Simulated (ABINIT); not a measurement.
# TaN (Pm-3m) in ABINIT: reference runs

How does TaN come out in PBE? The cell is run as given and disturbed.

Everything below comes from runs of ABINIT 10.8.3 (patched build). Logs are shortened: lines on timing, memory, paths and dates and some standing lists are left out, and cuts for length are marked. The log counts tension as positive stress, the text compression.

### 1 The structure

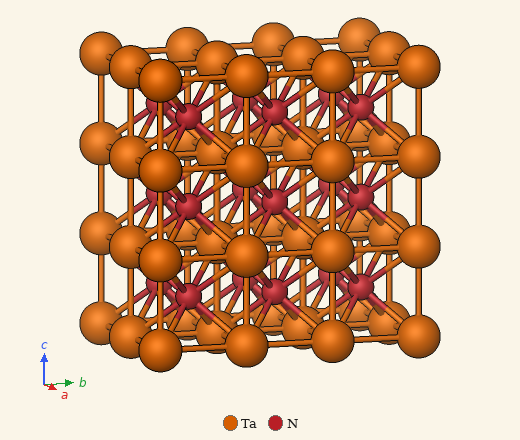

The structure, seen slightly off an axis (tantalum orange, nitrogen red).

The cell comes from a database or a generator and needn't be the stable form of this composition.

### 2 Single point, PBE

The input, run.abi:

```
pp_dirpath "./"
pseudos "Ta.GGA_PBE-JTH.xml, N.GGA_PBE-JTH.xml"

acell 3*1.0
rprim
     5.1633132223     0.0000000000     0.0000000000
     0.0000000000     5.1633132223     0.0000000000
     0.0000000000     0.0000000000     5.1633132223
ntypat 2
znucl 73 7
natom 2
typat 1 2
xred
     0.0000000000     0.0000000000     0.0000000000
     0.5000000000     0.5000000000     0.5000000000

ecut 707.496042 eV
pawecutdg 48.0
pawxcdev 0

kptopt 1
ngkpt 10 10 10
nshiftk 1
shiftk 0.0 0.0 0.0

ixc 11

nband 13
occopt 3
tsmear 0.00183747

nstep 100
tolvrs 1.0e-9

iomode 3
prtwf 0
prteig 0
prtebands 0
enunit 1
prtden 1
prtvha 1
prtvclmb 1
prtpot 1
```

Potentials or basis: JTH PAW PBE v2.0.

Launch:

```sh
> abinit run.abi > log 2>&1
```

run.abo:

```text
.Version 10.8.3 of ABINIT
 Symmetries : space group Pm -3 m (#221); Bravais cP (primitive cubic)
================================================================================
 Values of the parameters that define the memory need of the present run
     intxc =       0    ionmov =       0      iscf =      17    lmnmax =      18
     lnmax =       6     mgfft =      24  mpssoang =       3    mqgrid =    3001
     natom =       2  nloc_mem =       2    nspden =       1   nspinor =       1
    nsppol =       1      nsym =      48    n1xccc =       1    ntypat =       2
    occopt =       3   xclevel =       2
       mpw =         892          nfft =       13824          nkpt =          56
 PAW method is used; the additional fine FFT grid is defined by:
   mgfftf=        36    nfftf =     46656
================================================================================
================================================================================

--------------------------------------------------------------------------------
------------- Echo of variables that govern the present computation ------------
--------------------------------------------------------------------------------
 -outvars: echo values of preprocessed input variables --------
            acell      1.0000000000E+00  1.0000000000E+00  1.0000000000E+00 Bohr
              amu      1.80947900E+02  1.40067400E+01
             ecut      2.60000000E+01 Hartree
           enunit           1
                       outvar_i_n : Printing only first  50 k-points.
              ixc          11
                       outvar_i_n : Printing only first  50 k-points.
         kptrlatt       10    0    0      0   10    0      0    0   10
          kptrlen      5.16331322E+01
            natom           2
            nband          13
            ngfft          24      24      24
          ngfftdg          36      36      36
             nkpt          56
            nstep         100
             nsym          48
           ntypat           2
                       prtocc : prtvol=0, do not print more k-points.
           occopt           3
        pawecutdg      4.80000000E+01 Hartree
         pawxcdev           0
        prtebands           0
           prteig           0
           prtpot           1
         prtvclmb           1
           prtvha           1
            prtwf           0
            rprim      5.1633132223E+00  0.0000000000E+00  0.0000000000E+00
                       0.0000000000E+00  5.1633132223E+00  0.0000000000E+00
                       0.0000000000E+00  0.0000000000E+00  5.1633132223E+00
          spgroup         221
           tolvrs      1.00000000E-09
           tsmear      1.83747000E-03 Hartree
            typat      1  2
           useylm           1
                       outvars : Printing only first  50 k-points.
           xangst      0.0000000000E+00  0.0000000000E+00  0.0000000000E+00
                       1.3661538441E+00  1.3661538441E+00  1.3661538441E+00
            xcart      0.0000000000E+00  0.0000000000E+00  0.0000000000E+00
                       2.5816566111E+00  2.5816566111E+00  2.5816566111E+00
             xred      0.0000000000E+00  0.0000000000E+00  0.0000000000E+00
                       5.0000000000E-01  5.0000000000E-01  5.0000000000E-01
[... 144 lines left out ...]
    2       0.000000000000      0.000000000000      0.000000000000

 cartesian coordinates (angstrom) at end:
    1      0.00000000000000     0.00000000000000     0.00000000000000
    2      1.36615384407083     1.36615384407083     1.36615384407083

 cartesian forces (hartree/bohr) at end:
    1     -0.00000000000000    -0.00000000000000    -0.00000000000000
    2     -0.00000000000000    -0.00000000000000    -0.00000000000000
 frms,max,avg= 0.0000000E+00 0.0000000E+00   0.000E+00  0.000E+00  0.000E+00 h/b

 cartesian forces (eV/Angstrom) at end:
    1     -0.00000000000000    -0.00000000000000    -0.00000000000000
    2     -0.00000000000000    -0.00000000000000    -0.00000000000000
 frms,max,avg= 0.0000000E+00 0.0000000E+00   0.000E+00  0.000E+00  0.000E+00 e/A
 length scales=  1.000000000000  1.000000000000  1.000000000000 bohr
              =  0.529177210544  0.529177210544  0.529177210544 angstroms
 Fermi (or HOMO) energy (eV) =   6.09784   Average Vxc (eV)= -13.69381
 Eigenvalues (   eV  ) for nkpt=  56  k points:
 kpt#   1, nband= 13, wtk=  0.00100, kpt=  0.0000  0.0000  0.0000 (reduced coord)
 -63.15187  -29.13256  -29.13256  -29.13256  -12.36581    1.16814    1.16814    3.33616
   3.33616    3.33616    8.51516   10.04550   10.04550
 prteigrs : prtvol=0 or 1, do not print more k-points.

--- !EnergyTerms
iteration_state     : {dtset: 1, }
comment             : Components of total free energy in Hartree
kinetic             :  1.20863876530612E+01
hartree             :  7.29473299026089E+00
xc                  : -1.09400288907806E+01
Ewald energy        : -6.33979926198688E+01
psp_core            :  1.04614104578985E+01
local_psp           : -9.41706815227418E+00
PAW spherical_terms : -1.51150341943051E+01
internal            : -6.90275927560081E+01
'-kT*entropy'       : -5.91378117304178E-06
total_energy        : -6.90275986697893E+01
total_energy_eV     : -1.87833664903620E+03
...

--- !EnergyTermsDC
iteration_state     : {dtset: 1, }
comment             : '"Double-counting" decomposition of free energy'
band_energy         : -1.16238722481287E+01
Ewald energy        : -6.33979926198688E+01
psp_core            :  1.04614104578985E+01
xc_dc               : -1.09322128596224E+01
PAW spherical_terms :  6.46507160416781E+00
internal            : -6.90275956655536E+01
'-kT*entropy'       : -5.91378117304178E-06
total_energy_dc     : -6.90276015793348E+01
total_energy_dc_eV  : -1.87833672820897E+03
...

--- !EnergyTermsWithPAWCore
iteration_state     : {dtset: 1, }
comment             : 'Components of total free energy, including PAW core contributions'
Total energy        : -1.56597041149759E+04
Total energy DC     : -1.56597041178855E+04
Total energy (eV)   : -4.26122257170388E+05
Total energy DC (eV): -4.26122257249561E+05
...

 Cartesian components of stress tensor (hartree/bohr^3)
  sigma(1 1)= -1.91078855E-04  sigma(3 2)=  0.00000000E+00
  sigma(2 2)= -1.91078855E-04  sigma(3 1)=  0.00000000E+00
  sigma(3 3)= -1.91078855E-04  sigma(2 1)=  0.00000000E+00

-Cartesian components of stress tensor (GPa)         [Pressure=  5.6217E+00 GPa]
- sigma(1 1)= -5.62173400E+00  sigma(3 2)=  0.00000000E+00
- sigma(2 2)= -5.62173400E+00  sigma(3 1)=  0.00000000E+00
- sigma(3 3)= -5.62173400E+00  sigma(2 1)=  0.00000000E+00

== END DATASET(S) ==============================================================
================================================================================

 -outvars: echo values of variables after computation  --------
            acell      1.0000000000E+00  1.0000000000E+00  1.0000000000E+00 Bohr
           etotal     -6.9027601579E+01
            fcart     -0.0000000000E+00 -0.0000000000E+00 -0.0000000000E+00
                      -0.0000000000E+00 -0.0000000000E+00 -0.0000000000E+00
            rprim      5.1633132223E+00  0.0000000000E+00  0.0000000000E+00
                       0.0000000000E+00  5.1633132223E+00  0.0000000000E+00
                       0.0000000000E+00  0.0000000000E+00  5.1633132223E+00
           strten     -1.9107885484E-04 -1.9107885484E-04 -1.9107885484E-04
                       0.0000000000E+00  0.0000000000E+00  0.0000000000E+00
           xangst      0.0000000000E+00  0.0000000000E+00  0.0000000000E+00
                       1.3661538441E+00  1.3661538441E+00  1.3661538441E+00
             xred      0.0000000000E+00  0.0000000000E+00  0.0000000000E+00
                       5.0000000000E-01  5.0000000000E-01  5.0000000000E-01
 Calculation completed.
```

Wall time 28 s (1 thread of Arm Neoverse V1, shared host); peak memory 0.12 GiB.

Results:

| Item | Value |
| --- | --- |
| Free energy | -1878.3367 eV |
| Pressure | 5.6 GPa |
| Band gap on the k mesh | none (metal or under the smearing width) |
| Valence electrons inside the program's atomic spheres | Ta 10.79; N 2.55 |

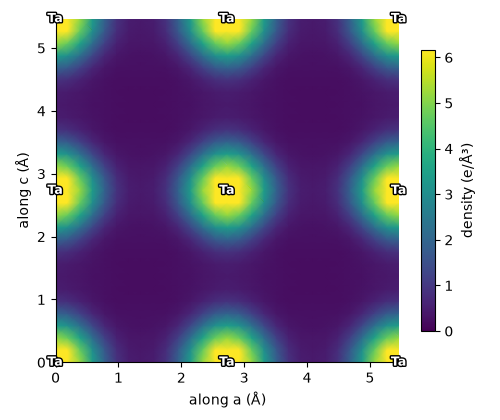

Electron density as the program wrote it (valence pseudo-density with compensation charges) in the ac plane at y = 0.000 (fractional), which holds Ta.

The run has no spin-orbit coupling, so splittings on Ta are missing.

### 3 Single point, PBE

The input, run.py:

```python
import json, os
import numpy as np
from ase.units import GPa
from ase.calculators.abinit import Abinit, AbinitProfile
from ase import Atoms

atoms = Atoms(['Ta', 'N'],
              cell=[[2.73230769, 0.0, 0.0], [0.0, 2.73230769, 0.0], [0.0, 0.0, 2.73230769]],
              scaled_positions=[[0.0, 0.0, 0.0], [0.5, 0.5, 0.5]],
              pbc=True)

profile = AbinitProfile(command='abinit', pp_paths=[os.path.abspath('pseudos')])
params = dict(
    pps='pawxml', xc='PBE',
    ecut=707.496,
    pawecutdg=1306.1465,
    pawxcdev=0,
    kptopt=1,
    ngkpt=[10, 10, 10],
    nshiftk=1,
    shiftk=[0.0, 0.0, 0.0],
    ixc=11,
    nband=13,
    occopt=3,
    tsmear=0.05,
    nstep=100,
    tolvrs=1e-09,
    prtwf=0,
    prtden=0,
)

atoms.calc = Abinit(profile=profile, directory='run', **params)
energy = atoms.get_potential_energy()
forces = atoms.get_forces()
stress = atoms.get_stress()
print(f'energy {energy:.6f} eV')
print('forces (eV/A)')
print(np.round(forces, 5))
print('stress (GPa, Voigt, tension positive)', np.round(stress / GPa, 4))
json.dump(dict(energy=energy, forces=forces.tolist(), stress=stress.tolist(), cell=atoms.cell.tolist(), frac=atoms.get_scaled_positions(wrap=False).tolist()), open('results.json', 'w'))
```

Potentials or basis: JTH PAW PBE v2.0.

Launch:

```sh
> python run.py
```

It took 29 s on 1 thread of Arm Neoverse V1, shared host; peak memory 0.11 GiB.

Results (log left out):

```yaml
Free_energy: -1878.3367 eV
Pressure: 5.6 GPa
Band_gap_on_the_k_mesh: none (metal or under the smearing width)
Valence_electrons_inside_the_program's_atomic_spheres: Ta 10.79; N 2.55
```

Levels at points of the mesh, in eV from the Fermi level:
| k point | band 5 | band 6 | band 7 | band 8 | band 9 | band 10 | band 11 | band 12 | band 13 |
| --- | --- | --- | --- | --- | --- | --- | --- | --- | --- |
| (0.00, 0.00, 0.00) | -18.46 | -4.93 | -4.93 | -2.76 | -2.76 | -2.76 | 2.42 | 3.95 | 3.95 |
| (0.50, 0.00, 0.00) | -15.73 | -10.11 | -4.71 | -4.71 | -3.70 | 3.88 | 4.55 | 5.30 | 5.30 |
| (0.50, 0.50, 0.00) | -16.36 | -6.02 | -6.02 | -3.78 | -2.11 | 0.68 | 0.68 | 0.79 | 6.90 |
| (0.50, 0.50, 0.50) | -14.30 | -9.20 | -9.20 | -9.20 | 6.20 | 6.20 | 6.20 | 7.20 | 7.20 |

Spin-orbit coupling is left out, which matters for the levels of Ta.

### 4 Single point, PBE (atoms moved at random, drawn with an rms of 0.05 Å)

The input, run.abi:

```
# Pseudopotentials
pp_dirpath "./"
pseudos "Ta.GGA_PBE-JTH.xml, N.GGA_PBE-JTH.xml"

# Structure
acell 2.73230769 2.73230769 2.73230769 Angstrom
rprim
     1.0000000000     0.0000000000     0.0000000000
     0.0000000000     1.0000000000     0.0000000000
     0.0000000000     0.0000000000     1.0000000000
ntypat 2
znucl 73 7
natom 2
typat 1 2
xred
     0.0120460000     0.0025660000    -0.0034260000
     0.4848290000     0.5021200000     0.5003400000
chkprim 0
chksymtnons 0
tolsym 1.0e-6

# Plane-wave basis
ecut 26.0
pawecutdg 48.0
pawxcdev 0

# k points
kptopt 1
ngkpt 10 10 10
nshiftk 1
shiftk 0.0 0.0 0.0

# Exchange and correlation
ixc 11

# Bands and occupations
nband 13
occopt 3
tsmear 0.00183747

# SCF cycle
nstep 100
tolvrs 1.0e-9

# Output
iomode 3
prtwf 0
prtden 0
prteig 0
prtebands 0
enunit 1
```

Potentials or basis: JTH PAW PBE v2.0.

Launch:

```sh
> abinit run.abi > log 2>&1
```

run.abo:

```text
.Version 10.8.3 of ABINIT
 Symmetries : space group P1 (#  1); Bravais aP (primitive triclinic)
================================================================================
 Values of the parameters that define the memory need of the present run
     intxc =       0    ionmov =       0      iscf =      17    lmnmax =      18
     lnmax =       6     mgfft =      24  mpssoang =       3    mqgrid =    3001
     natom =       2  nloc_mem =       2    nspden =       1   nspinor =       1
    nsppol =       1      nsym =       1    n1xccc =       1    ntypat =       2
    occopt =       3   xclevel =       2
       mpw =         892          nfft =       13824          nkpt =         504
 PAW method is used; the additional fine FFT grid is defined by:
   mgfftf=        36    nfftf =     46656
================================================================================
================================================================================

[... 250 lines left out ...]
  sigma(1 1)= -2.30669348E-04  sigma(3 2)=  2.95785390E-07
  sigma(2 2)= -2.08784302E-04  sigma(3 1)=  1.06501069E-05
  sigma(3 3)= -2.09158208E-04  sigma(2 1)= -1.29180154E-06

-Cartesian components of stress tensor (GPa)         [Pressure=  6.3609E+00 GPa]
- sigma(1 1)= -6.78652652E+00  sigma(3 2)=  8.70230661E-03
- sigma(2 2)= -6.14264624E+00  sigma(3 1)=  3.13336962E-01
- sigma(3 3)= -6.15364692E+00  sigma(2 1)= -3.80061134E-02

== END DATASET(S) ==============================================================
================================================================================

 -outvars: echo values of variables after computation  --------
            acell      5.1633132258E+00  5.1633132258E+00  5.1633132258E+00 Bohr
           etotal     -6.9027136999E+01
            fcart     -6.3990881376E-03 -8.9763095396E-05  9.2105009189E-04
                       6.3990881376E-03  8.9763095396E-05 -9.2105009189E-04
           strten     -2.3066934778E-04 -2.0878430188E-04 -2.0915820755E-04
                       2.9578538979E-07  1.0650106884E-05 -1.2918015384E-06
           xangst      3.2913378434E-02  7.0111015325E-03 -9.3608861459E-03
                       1.3247020050E+00  1.3719463373E+00  1.3670828296E+00
             xred      1.2046000000E-02  2.5660000000E-03 -3.4260000000E-03
                       4.8482900000E-01  5.0212000000E-01  5.0034000000E-01
 Calculation completed.
```

Run time: 3.4 min. Hardware: 1 thread of Arm Neoverse V1, shared host; peak memory 0.3 GiB.

What came out:

| Property | Result |
| --- | --- |
| Free energy | -1878.3241 eV |
| Pressure | 6.4 GPa |
| Largest force | 0.332 eV/Å |
| Band gap on the k mesh | none (metal or under the smearing width) |
| Valence electrons inside the program's atomic spheres | Ta 10.81; N 2.53 |

Forces on the atoms (eV/Å):
```
Ta  -0.329 -0.005  0.047
N    0.329  0.005 -0.047
```

Stress tensor (GPa, compression positive):
```
 6.79  0.04 -0.31
 0.04  6.14 -0.01
-0.31 -0.01  6.15
```

Levels at points of the mesh, in eV from the Fermi level:
```tsv
k point	band 6	band 7	band 8	band 9	band 10	band 11	band 12	band 13
(0.00, 0.00, 0.00)	-5.06	-4.93	-2.78	-2.78	-2.59	2.40	3.94	3.98
(0.50, 0.00, 0.00)	-10.09	-4.71	-4.71	-3.71	3.92	4.54	5.27	5.28
(0.00, 0.50, 0.00)	-10.11	-4.74	-4.67	-3.71	3.86	4.54	5.05	5.33
(0.50, 0.50, 0.00)	-6.07	-6.04	-3.72	-2.23	0.68	0.78	0.81	6.90
(0.00, 0.00, 0.50)	-10.11	-4.74	-4.67	-3.71	3.86	4.54	5.05	5.33
(0.50, 0.00, 0.50)	-6.08	-6.04	-3.72	-2.23	0.68	0.79	0.80	6.90
(0.00, 0.50, 0.50)	-6.03	-6.03	-3.78	-2.16	0.70	0.70	0.89	6.90
(0.50, 0.50, 0.50)	-9.20	-9.20	-9.17	6.02	6.02	6.23	7.21	7.21
```
